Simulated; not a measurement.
Start from this file.

```
CELL_PARAMETERS angstrom
3.59074 0.00000 0.00000
0.00000 3.59074 0.00000
0.00000 0.00000 3.59074
ATOMIC_POSITIONS crystal
B 0.00000 0.00000 0.00000
N 0.25000 0.25000 0.75000
B 0.00000 0.50000 0.50000
N 0.25000 0.75000 0.25000
B 0.50000 0.00000 0.50000
N 0.75000 0.25000 0.25000
B 0.50000 0.50000 0.00000
N 0.75000 0.75000 0.75000
```

> Work out the structure from the coordinates.

Formula: BN. The structure has F-43m (No. 216) symmetry and a face-centred cubic lattice. It adopts the structure known as zinc blende (sphalerite type). It has 8 atoms to the cell (4 B, 4 N). The polyhedra are BN4 tetrahedra; they share corners. Around each B lie four N in a tetrahedral arrangement at 1.55 Å. The coordination shell of N holds four B in a tetrahedral arrangement at 1.55 Å. The bonds build a three-dimensional framework.

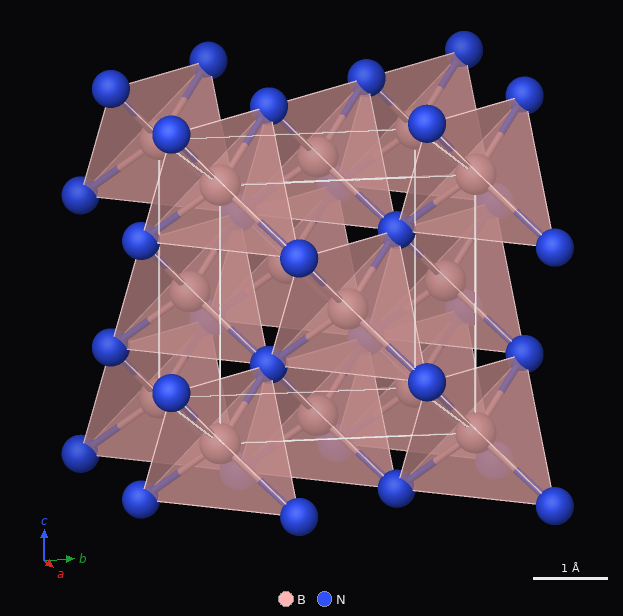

An orthographic polyhedral view of the structure, slightly off an axis. The edges of the conventional unit cell are marked. Some neighbours outside the box are added. Colours: boron pink, nitrogen blue.

Provenance: a structure as deposited in the Crystallography Open Database. The cell was then strained or its atoms displaced on purpose. The atoms were relaxed in a fixed cell with the program, DFT, PBE, plane-wave PAW, scalar-relativistic.

At this level of theory the cell isn't at rest (compressed, at 11 GPa), so its distances can differ from those at equilibrium, the more so the softer the solid.

Time and hardware: the run behind this (2 atoms in its input) took 1.9 s (wall time) on one thread of Intel Xeon Platinum 8488C (Sapphire Rapids), with a peak memory of 0.37 GiB. Command: `dft run input.yaml --threads 1 --pin off --max-ram 3072MiB --backend cpu --events-out ev --progress --plain --runs-dir out`. The host was shared, so the time is rough. The program was a development build.
